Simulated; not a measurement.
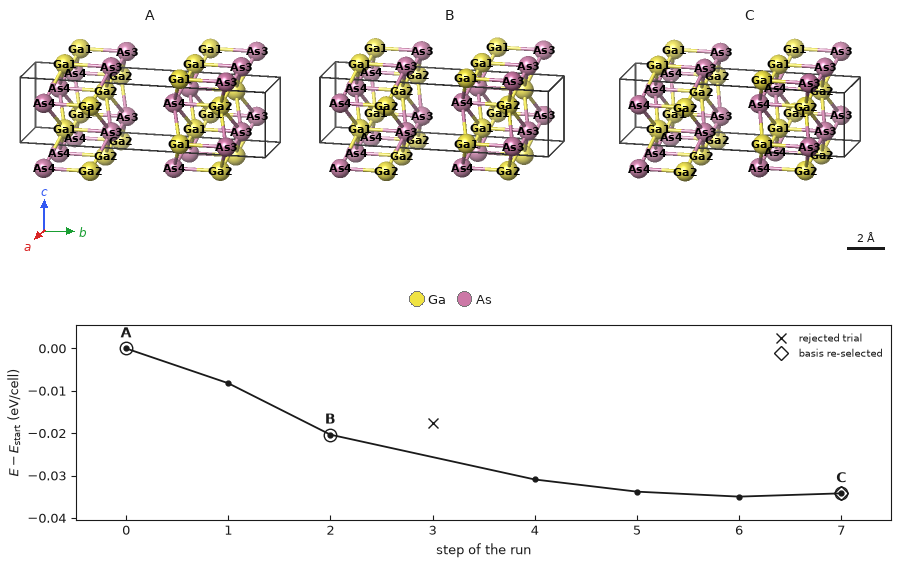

Frames of a relaxation of solid GaAs (built on the CrB type) (coarse preliminary run), marked on the history of the run. The picture is a ball-and-stick view of the conventional cell (2 times the calculation's cell), seen slightly off an axis. Lengths and directions refer to the drawn axes.

Case: CrB type (Cmcm, No. 63).

Computed with an electronic-structure code, DFT r2SCAN, scalar-relativistic, plane waves, PAW.

Input
```yaml
crystal:
  lattice:
    - [1.7410542987, -6.897869992, 0.0]
    - [1.7410542987, 6.897869992, 0.0]
    - [0.0, 0.0, 3.6683219787]
  atoms:
    - { symbol: Ga, position: [0.8175938958, 0.1824061042, 0.25] }
    - { symbol: Ga, position: [0.1824061042, 0.8175938958, 0.75] }
    - { symbol: As, position: [0.6280261796, 0.3719738204, 0.25] }
    - { symbol: As, position: [0.3719738204, 0.6280261796, 0.75] }
basis:
  ecutwfc: 500
kpoints:
  mp_grid: { grid: [6, 6, 6] }
hamiltonian:
  xc: r2scan
scf:
  occupations: { method: gaussian, width: 0.1 }
  lower_state_search: "off"
output:
  forces: true
  stress: true
  eigenvalues: true
relax:
  adjacent_minimum: "off"
  f_tol: 0.04
  max_steps: 70
  cell: { stress_tol: 0.4 }
```

Command:
```bash
dft run input.yaml --threads 1 --pin off --max-ram 3072MiB --backend cpu --events-out ev --progress --plain --runs-dir out
```

### What happens along the run?

Over 5 accepted moves (7 points after the start) the energy falls by 34.2 meV per cell of the calculation. The largest force component goes from 0.053 to 0.018 eV/Å. The pressure goes from −0.08 to −0.04 GPa. The line search rejected the trial step at point 3 of the run, counted from 0. The SCF was repeated once at an unchanged geometry on a basis and grid sized afresh for the cell, which shifted the energy by 0.8 meV per cell of the calculation at most. The largest moves relative to the cell, 0.13 Å, are those of Ga1 and Ga2. Ga1 goes along −b. Largest moves by element: Ga 0.13 Å, As 0.08 Å. The drawn cell changes as follows: a 3.482 → 3.613 Å (+3.8 %), b 13.796 → 12.663 Å (−8.2 %), c 3.668 → 3.610 Å (−1.6 %); the volume changes by −6.3 %. Among the contacts that change: Ga1–As3 2.615 → 2.607 Å, Ga1–As4 2.638 → 2.634 Å. Bond angles that change, for instance: As4–Ga1–As4 147.0° → 151.7°, Ga1–As4–Ga1 147.0° → 151.7°, Ga1–As4–Ga1 82.6° → 86.6°. The space group stays Cmcm (No. 63). The run took 3.9 min on 1 thread of Arm Neoverse V1, on a shared host, peak memory 0.63 GiB. Energy changes below include the shifts from bases selected anew. From step 0 to 2: Ga atoms move most (0.09 Å), volume −5.2 %, energy −20.3 meV per cell of the calculation. From step 2 to 7: Ga atoms move most (0.03 Å), volume −1.1 %, energy −13.8 meV per cell of the calculation.

```tsv
step	E − E(0), meV/atom	largest force component, eV/Å	pressure, GPa	volume, Å³/atom	note
0	0.00	0.0526	-0.08	22.027	
1	-2.05	0.0270	-0.33	21.770	
2	-5.08	0.0180	0.00	20.885	
3	-4.37	0.1199	1.25	20.101	rejected
4	-7.73	0.0808	0.52	20.742	
5	-8.45	0.0207	-0.31	20.782	
6	-8.74	0.0181	-0.03	20.650	
7	-8.55	0.0178	-0.04	20.650	same geometry, new basis
```
